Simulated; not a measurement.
**Si: a failed or faulty run and its cure**

System: Si (P6₃/mmc, 2 atoms in the cell).
Method of run A: DFT, PBEsol, plane waves, PAW, Ueff = 20 eV on Si p, no spin polarisation.

Some settings of this run were made unusual or wrong on purpose. Text and figures count atoms from 1; the logs count them from 0 in places.

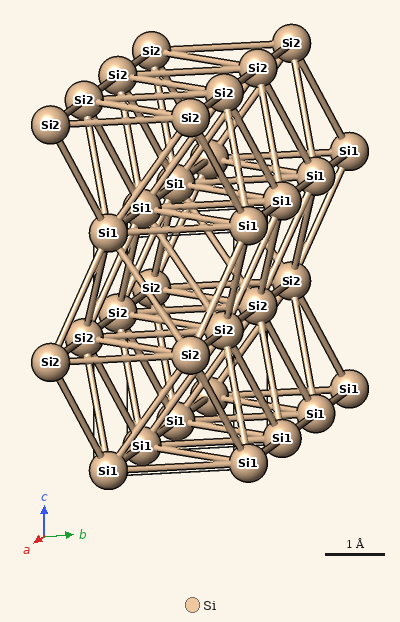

Figure 1. The starting structure (ball-and-stick view of the cell of the calculation, repeated 4 × 2 × 2, seen slightly off an axis; atoms are numbered from 1 in the order of the input). An atom can appear more than once, as a periodic image.

### Input file, run A
```yaml
crystal:
  lattice:
    - [2.4996326071, 0.0, 0.0]
    - [-1.2498163036, 2.1647453378, 0.0]
    - [0.0, 0.0, 4.1266836276]
  atoms:
    - { symbol: Si, position: [0.3333333333, 0.6666666667, 0.25] }
    - { symbol: Si, position: [0.6666666667, 0.3333333333, 0.75] }
kpoints:
  mp_grid: { grid: [17, 17, 9] }
scf:
  occupations: { method: fermi_dirac, width: 0.08 }
  max_iter: 100
hamiltonian:
  xc: pbesol
  pseudopotentials: { kind: paw }
  hubbard: { sites: [{ species: Si, l: p, u_eff: 20.0 }] }
output:
  forces: true
  stress: true
relax:
  f_tol: 0.005
  max_steps: 30
  cell: { stress_tol: 0.11, fix: [volume] }
```

Launched with:
```bash
dft run input.yaml --threads 1 --pin off --max-ram 2048MiB --backend cpu --events-out ev --progress --plain --runs-dir out
```

Hardware: 1 thread of Arm Neoverse V1, 112 GiB of memory available, shared host.

### Output, shortened to warnings, some set-up lines, iterations and results (run A)
```
Basis set: ecut = 420 eV, 415 PW (Γ), exchange–correlation on 36×36×60 points (8 copies of the dense FFT grid, shifted against one another)
Symmetry: 24 space group operations
k-points: 165 of 2601
Initial density: superposition of atomic densities (chi_scale 0.1, normalization cell)
[...]
SCF iter   1: F=—  HF=-1211.867496 eV  |F-HF|=—  |Δ(HF+E_count)|=         —  Δρ=2.19e-2  dr2=8.60e-2  ethr=1.07e-3  ⟨swp⟩=1.0  Hψ=13159  notcnv=0
SCF iter   2: F=—  HF=-1212.199440 eV  |F-HF|=—  |Δ(HF+E_count)|=   3.32e-1  Δρ=1.45e-2  dr2=3.73e-2  ethr=1.07e-3  ⟨swp⟩=2.8  Hψ=2574  notcnv=0
SCF iter   3: F=—  HF=-1212.402739 eV  |F-HF|=—  |Δ(HF+E_count)|=   2.03e-1  Δρ=1.04e-3  dr2=1.56e-4  ethr=4.67e-4  ⟨swp⟩=2.8  Hψ=3441  notcnv=0  defer=14
SCF iter   4: F=—  HF=-1212.402854 eV  |F-HF|=—  |Δ(HF+E_count)|=   1.15e-4  Δρ=2.07e-4  dr2=9.09e-6  ethr=1.95e-6  ⟨swp⟩=2.3  Hψ=2316  notcnv=0  defer=14
SCF iter   5: F=—  HF=-1212.402934 eV  |F-HF|=—  |Δ(HF+E_count)|=   7.99e-5  Δρ=1.25e-4  dr2=3.31e-6  ethr=1.14e-7  ⟨swp⟩=2.2  Hψ=1999  notcnv=0  defer=14
[... 17 lines ...]
SCF iter   1: F=—  HF=-1212.403202 eV  |F-HF|=—  |Δ(HF+E_count)|=         —  Δρ=4.28e-6  dr2=3.16e-10  ethr=3.24e-9  ⟨swp⟩=3.1  Hψ=14877  notcnv=0
SCF iter   2: F=—  HF=-1212.403202 eV  |F-HF|=—  |Δ(HF+E_count)|=   1.01e-8  Δρ=2.13e-6  dr2=7.12e-11  ethr=1.21e-12  ⟨swp⟩=2.7  Hψ=4743  notcnv=0
SCF iter   3: F=-1212.403202 eV  HF=-1212.403202 eV  |F-HF|=5.46e-12  |Δ(HF+E_count)|=  1.43e-11  Δρ=9.13e-8  dr2=5.36e-13  ethr=1.00e-12  ⟨swp⟩=4.0  Hψ=3923  notcnv=0
SCF 4 converged in 3 iterations: F = -1212.403202 eV  dr2 = 5.36e-13
relax step   4: F+E_penalty+E_count = -1212.40320176 eV  Δ(F+E_penalty+E_count) = +2.468e-7 eV  max|allowed force component| = 1.850e-16 eV/Å  Δτ_max = 0.0000 Å  P = +49.331 …
basis re-selected at this cell: Δ(F+E_penalty+E_count) = +2.468e-7 eV, ΔP = +0.000 GPa vs the last step (what re-selecting the basis moved, of the pressure what is left beyond the Pulay correction that the steps carried, after the strain that the cell walked since its last selection, with what the …
SCF converged after 3 iterations
Free energy (F): -1212.403202 eV
Harris-Foulkes:  -1212.403202 eV  (|F-HF|=5.46e-12)
Internal energy: -1212.388137 eV  (E = F + TS)
E sigma→0 (E₀):  -1212.395669 eV
Entropy (-TS):   -0.015065 eV (-7.533 meV/atom)
Fermi energy:    15.714345 eV
--- Per-component energies (eV) ---
  E_band       = 71.771024
  E_kinetic    = 95.114182
  E_local      = 21.207028  (includes V_loc(G=0)·N_el)
  E_nonlocal   = 53.480302
  E_hartree    = 0.414293
  E_xc         = -116.909414
  E_vxc        = -103.240954  (∫ρ·V_xc dr)
  E_hubbard    = 29.103831  (on-site DFT+U / exact-exchange correction)
  E_vhub       = 8.569284  (the Hubbard potential's part of the band-sum identity)
  E_paw        = -997.142097  (= ΣΔE_a)
  E_vpaw       = -4.187419  (= ΣTr[D̂ρ^β])
  E_aug_tail   = 0.000014  (compensation charges beyond the density's cutoff)
  E_ewald      = -297.719398
  E_core_change = 0.063121  (= ΣΔE_core)
  E_smearing   = -0.015065  (= −TS)
  E_closure    = 0.000000  (closes the sum)
  Σ components = -1212.403202   (vs F -1212.403202, Δ=0.00e0)
--- Forces (eV/Å), atoms counted from 1 ---
  atom   1  Si    -0.00000000     0.00000000    -0.00000000
  atom   2  Si     0.00000000    -0.00000000     0.00000000
  max |Σ_I F_I| component: 3.70e-17 eV/Å
--- Stress (GPa, compression-positive) ---
       49.335561       0.000000       0.000000
        0.000000      49.335561      -0.000000
        0.000000      -0.000000      49.320565
  P = ⅓ Tr σ = 49.3306 GPa (493.306 kbar)
Occupation matrices written to [file]
--- Relaxed structure (3 steps of the walk, 3 accepted, 1 SCFs on fresh bases) ---
  F+E_penalty+E_count = -1212.40320176 eV   max|allowed force component| = 1.850e-16 eV/Å   (the final SCF, on the basis selected at the relaxed cell)
  cell:  # Å, volume = 22.3298 Å³
    - [2.502087172547244, 2.8895797864986135e-11, 8.975278095886477e-34]
    - [-1.2510435862986464, 2.1668710538946434, -4.24088289447539e-34]
    - [1.4817430796385424e-33, 4.7039462845668014e-35, 4.118590986447468]
  atoms:
[...]
```

### What went wrong, and how is the input to be mended?

This input holds a deliberate fault: an enormous or negative U (`hamiltonian.hubbard`). Such a U lies far outside the physical range. The program still converged; that alone doesn't make its numbers results for the intended system.

A run of the same system that converges differs from this input as follows (lines with − go, lines with + come):
```diff
-  max_iter: 100
-  hubbard: { sites: [{ species: Si, l: p, u_eff: 20.0 }] }
```

### Output, shortened to warnings, some set-up lines, iterations and results (run B)
```
Basis set: ecut = 420 eV, 415 PW (Γ), exchange–correlation on 36×36×60 points (8 copies of the dense FFT grid, shifted against one another)
Symmetry: 24 space group operations
k-points: 165 of 2601
Initial density: superposition of atomic densities (neutral atoms: chi_scale 0, normalization atom), corrected by the library's trained network
[...]
SCF iter   1: F=—  HF=-1241.745682 eV  |F-HF|=—  |Δ(HF+E_count)|=         —  Δρ=5.50e-3  dr2=4.18e-3  ethr=1.77e-3  ⟨swp⟩=5.1  Hψ=10518  notcnv=0
SCF iter   2: F=—  HF=-1241.745111 eV  |F-HF|=—  |Δ(HF+E_count)|=   5.71e-4  Δρ=3.32e-3  dr2=1.55e-3  ethr=5.22e-5  ⟨swp⟩=1.0  Hψ=2641  notcnv=0  defer=1
SCF iter   3: F=—  HF=-1241.744745 eV  |F-HF|=—  |Δ(HF+E_count)|=   3.66e-4  Δρ=8.05e-5  dr2=8.43e-7  ethr=1.93e-5  ⟨swp⟩=2.0  Hψ=1942  notcnv=0  defer=1
SCF iter   4: F=—  HF=-1241.744760 eV  |F-HF|=—  |Δ(HF+E_count)|=   1.51e-5  Δρ=1.40e-5  dr2=3.29e-8  ethr=1.05e-8  ⟨swp⟩=2.0  Hψ=1962  notcnv=0  defer=1
SCF iter   5: F=-1241.744760 eV  HF=-1241.744760 eV  |F-HF|=2.85e-10  |Δ(HF+E_count)|=   3.47e-8  Δρ=2.21e-6  dr2=8.62e-10  ethr=4.12e-10  ⟨swp⟩=2.0  Hψ=1930  notcnv=0  …
SCF iter   6: F=-1241.744760 eV  HF=-1241.744760 eV  |F-HF|=1.36e-12  |Δ(HF+E_count)|=  2.28e-10  Δρ=1.32e-7  dr2=2.38e-12  ethr=1.08e-11  ⟨swp⟩=1.0  Hψ=3852  notcnv=0
SCF 1 converged in 6 iterations: F = -1241.744760 eV  dr2 = 2.38e-12
relax step   1: F+E_penalty+E_count = -1241.74475970 eV  Δ(F+E_penalty+E_count) = +0.000e0 eV  max|allowed force component| = 3.608e-16 eV/Å  Δτ_max = 0.0000 Å  P = +35.728 …
SCF iter   1: F=—  HF=-1241.744741 eV  |F-HF|=—  |Δ(HF+E_count)|=         —  Δρ=8.17e-7  dr2=3.75e-11  ethr=3.38e-9  ⟨swp⟩=3.1  Hψ=14694  notcnv=0
SCF iter   2: F=-1241.744760 eV  HF=-1241.744760 eV  |F-HF|=7.05e-12  |Δ(HF+E_count)|=   1.85e-5  Δρ=4.09e-7  dr2=7.85e-12  ethr=1.00e-12  ⟨swp⟩=5.0  Hψ=4620  notcnv=0
SCF 2 converged in 2 iterations: F = -1241.744760 eV  dr2 = 7.85e-12
relax step   2: F+E_penalty+E_count = -1241.74475970 eV  Δ(F+E_penalty+E_count) = +3.956e-11 eV  max|allowed force component| = 2.498e-16 eV/Å  Δτ_max = 0.0000 Å  P = +35.728 …
basis re-selected at this cell: Δ(F+E_penalty+E_count) = +3.956e-11 eV, ΔP = -0.000 GPa vs the last step (what re-selecting the basis moved, of the pressure what is left beyond the Pulay correction that the steps carried, after the strain that the cell walked since its last selection, with what the …
SCF converged after 2 iterations
Free energy (F): -1241.744760 eV
Harris-Foulkes:  -1241.744760 eV  (|F-HF|=7.05e-12)
Internal energy: -1241.732251 eV  (E = F + TS)
E sigma→0 (E₀):  -1241.738505 eV
Entropy (-TS):   -0.012509 eV (-6.254 meV/atom)
Fermi energy:    14.580731 eV
--- Per-component energies (eV) ---
  E_band       = 62.946065
  E_kinetic    = 94.985359
  E_local      = 22.380216  (includes V_loc(G=0)·N_el)
  E_nonlocal   = 51.994429
  E_hartree    = 0.404557
  E_xc         = -116.298072
  E_vxc        = -102.611936  (∫ρ·V_xc dr)
  E_paw        = -997.544440  (= ΣΔE_a)
  E_vpaw       = -4.611130  (= ΣTr[D̂ρ^β])
  E_aug_tail   = 0.000013  (compensation charges beyond the density's cutoff)
  E_ewald      = -297.717435
  E_core_change = 0.063121  (= ΣΔE_core)
  E_smearing   = -0.012509  (= −TS)
  E_closure    = -0.000000  (closes the sum)
  Σ components = -1241.744760   (vs F -1241.744760, Δ=0.00e0)
--- Forces (eV/Å), atoms counted from 1 ---
  atom   1  Si    -0.00000000    -0.00000000     0.00000000
  atom   2  Si     0.00000000     0.00000000     0.00000000
  max |Σ_I F_I| component: 7.40e-17 eV/Å
--- Stress (GPa, compression-positive) ---
       35.682942       0.000000       0.000000
        0.000000      35.682942      -0.000000
        0.000000      -0.000000      35.817126
  P = ⅓ Tr σ = 35.7277 GPa (357.277 kbar)
--- Relaxed structure (1 steps of the walk, 1 accepted, 1 SCFs on fresh bases) ---
  F+E_penalty+E_count = -1241.74475970 eV   max|allowed force component| = 2.498e-16 eV/Å   (the final SCF, on the basis selected at the relaxed cell)
  cell:  # Å, volume = 22.3298 Å³
    - [2.4996326070558172, 2.8867450690142448e-11, 0.0]
    - [-1.2498163035529086, 2.1647453378238297, 0.0]
    - [0.0, 0.0, 4.1266836276]
  atoms:
    - { symbol: Si, position: [0.33333333333333337, 0.6666666666666667, 0.25] }
    - { symbol: Si, position: [0.6666666666666667, 0.33333333333333337, 0.75] }
```

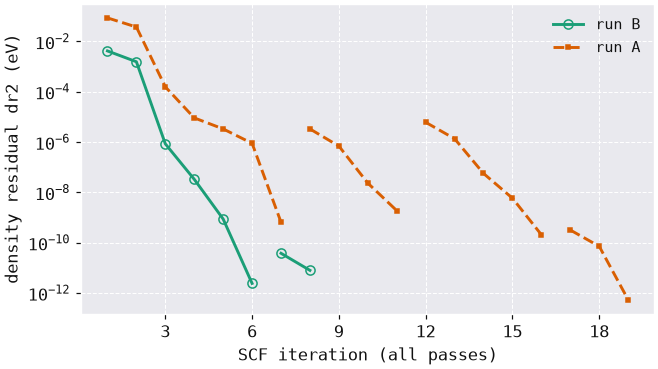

Figure 2. Convergence of the two runs: density residual dr2 against the SCF iteration. A break in a curve parts two SCF passes. Run B takes 8 iterations in all, and run A takes 19.

### The two runs side by side

```csv
quantity,run A,run B
outcome,converged,converged
free energy per atom (eV),−606.2016,−620.8724
"energy per atom, smearing taken to zero (eV)",−606.1978,−620.8693
pressure (GPa),49.33,35.73
largest force (eV/Å),0.000,0.000
SCF iterations,19,8
irreducible k-points,165,165
wall time (shared host),14 s,3.8 s
```

The total energies belong to different models, so their difference says nothing on which is more stable or more accurate. The pressure goes from 49.33 to 35.73 GPa. The SCF takes 8 iterations over all geometry steps against 19. On the same kind of shared host run B took about 0.28 times as long. The two runs start from different initial densities, which also moves the count.

Notes on run B: The cell is under a pressure of 36 GPa at this level, so it is not at its volume of zero pressure.
